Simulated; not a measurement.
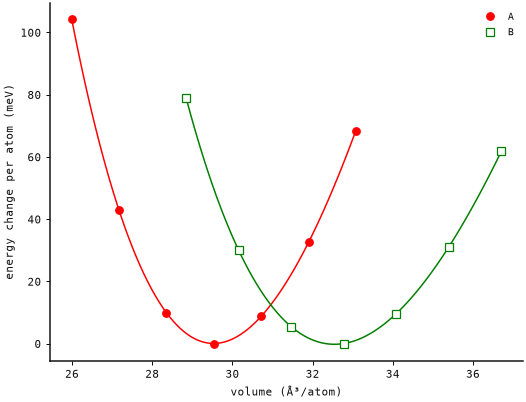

The figure compares two calculations of the energy against volume, each curve from its own zero. The first is for Bi, space group Fm-3m (No. 225).

The cell holds 1 atom.

Calculation: plane-wave DFT, scalar-relativistic PAW made under PBE with cores redone for the functional, no dispersion; the given relaxed cell is scaled uniformly, energy at zero smearing counts from the unscaled cell, pressure at the given Fermi-Dirac smearing is positive in compression. Level: LDA, no spin polarisation.

- wave cutoff: 420 eV
- smearing width: 0.1 eV
- k mesh: 13×13×13

In the second, the level changes from LDA to RPBE, each curve being scaled from that level's own relaxed cell. The second calculation uses k mesh 12×12×12.

> Which of A and B is the second calculation, and what did the change do?

B. The equilibrium volume rises from 29.53 to 32.54 Å³/atom (+10 %) and the bulk modulus falls from 62.8 to 47.4 GPa (−25 %). As usual, the local density approximation binds more tightly than this gradient-corrected functional.

V0 and the bulk modulus come from third-order Birch–Murnaghan fits.

Time and hardware: 14 timed runs behind this took 0.52 to 1.3 s of wall time each (median 0.8 s), on 2 threads of AMD EPYC 9R45 (Zen 5) or Intel Xeon Platinum 8488C (Sapphire Rapids). The hosts were shared, and the program was a development build.
